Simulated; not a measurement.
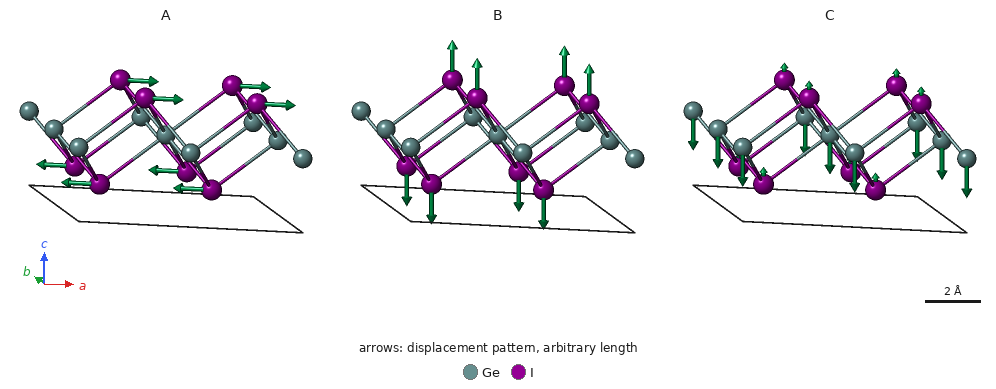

Modes of a free-standing layer of GeI₂ (a generated structure), space group P-3m1 (No. 164), at the zone centre (one member of each degenerate set). The green arrows are the displacements of the atoms (eigenvector over the root of the mass), of arbitrary overall length and sign. Style: ball-and-stick. Shown: the 2 × 2 repeat of the cell, outlined in the plane, without the vacuum, slightly off an axis.

These are results of DFT PBE, scalar-relativistic, plane waves, PAW, not measurements.

Frequencies are those without the non-analytic (LO–TO) term.

**Which are infrared-active and which Raman-active?**

A is E_g, Raman-active by symmetry (79 cm⁻¹). B is A₁g, Raman-active by symmetry (93 cm⁻¹). C is A₂u, infrared-active by symmetry (176 cm⁻¹). The crystal has a centre of inversion, so no mode is both.

Timing: the PBE phonon run behind this took 11 min of wall time on one thread of Arm Neoverse V2, with a peak memory of 1.4 GiB. The host was shared with other jobs. The program was a development build.
